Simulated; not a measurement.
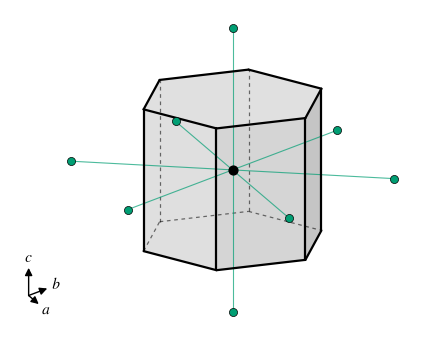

For YN, the input geometry of an electronic-structure calculation (not necessarily at equilibrium); the starting structure was generated, so it need not be a known form of this composition: the Wigner–Seitz cell of the crystal's lattice, with lines to the lattice points that define its faces. All values are computed from the atomic coordinates in the standard setting (tolerance 0.002 Å).

a = 3.355 Å, b = 3.355 Å, c = 3.053 Å, α = 90.00°, β = 90.00°, γ = 120.00°; space group P-6m2, No. 187.

What is the cell's combinatorial type?

A hexagonal prism: 8 faces (6 with 4 edges, 2 with 6 edges), 18 edges, 12 vertices. Its volume is that of the primitive cell, 29.8 Å³.

Which lattice vectors do the faces bisect?

```json
{"example": "c", "length (Å)": "3.05", "faces": "2", "edges of each": "6", "area (Å²)": "9.7"}
{"example": "a + b", "length (Å)": "3.35", "faces": "6", "edges of each": "4", "area (Å²)": "5.9"}
```

Cost: the PBE single point behind this (2 atoms in its input) needed 25 s of wall time on one thread of Arm Neoverse V1, with a peak memory of 0.35 GiB. The host was shared, so the time is rough. The program was a development build.
